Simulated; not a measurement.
Consider Ga$_{2}$AsP.

Input file:

```
crystal:
  lattice:
    - [1.7899889555, 1.0334506068, 6.321570767]
    - [-1.7899889555, 1.0334506068, 6.321570767]
    - [0.0, -2.066901209, 6.3215707677]
  atoms:
    - { symbol: Ga, position: [0.7436200671, 0.7436200671, 0.7436200671] }
    - { symbol: Ga, position: [0.2563799329, 0.2563799329, 0.2563799329] }
    - { symbol: As, position: [0.5, 0.5, 0.5] }
    - { symbol: P, position: [0.0, 0.0, 0.0] }
kpoints:
  mp_grid: { grid: [8, 8, 8] }
hamiltonian:
  xc: r2scan
  dispersion: rvv10
scf:
  occupations: { method: fermi_dirac, width: 0.03 }
relax:
  f_tol: 0.01
  cell: {}
  max_steps: 120
output:
  write_density: true
  write_potential: true
  elf: true
  volumetric_format: npy
```

Run with:

```sh
dft run input.yaml --threads 2 --pin off --max-ram 29491MiB --backend cpu --events-out ev --progress --plain --runs-dir out
```

Below, planes, directions and counts refer to the conventional cell (a = 3.65 Å, b = 3.65 Å, c = 18.31 Å, α = 90.00°, β = 90.00°, γ = 120.00°).

The fields are those of the relaxed geometry.

Space group R-3m; a structure from a database of computed crystals, not necessarily the ambient phase; started from the Ca2NCl-166 prototype, which need not be the ambient phase.

Computed with DFT, r2SCAN+rVV10, plane waves, PAW.

Question: What can the converged valence pseudo-density and electron localisation function tell about the bonding?

Answer: Ga–P (2.55 Å): ρ at the midpoint is about 0.38 e/Å³; the ELF peaks at about 0.85 in the valence shell of P, 0.9 Å from its nucleus, and is about 0.65 at the midpoint.
Ga–As (2.66 Å): ρ at the midpoint is about 0.33 e/Å³; the ELF is about 0.60 at the midpoint.

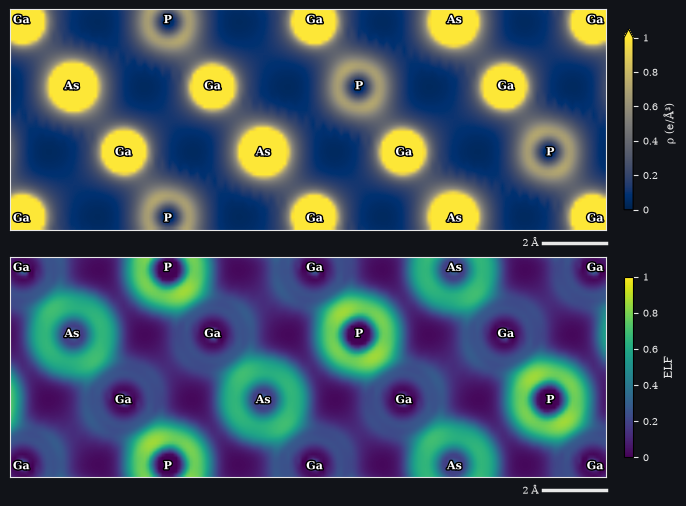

Computed valence pseudo-density and electron localisation function on the (110) plane of the conventional cell, in this order. 

In a PAW calculation such maps are meaningful between the atoms, not at the nuclei.

Run time: the r2SCAN+rVV10 relaxation behind this (4 atoms in its input) took 49 s (wall time) on 2 threads of AMD EPYC 7R13 (Zen 3), with a peak memory of 0.88 GiB. The host was shared, and the program was a development build.
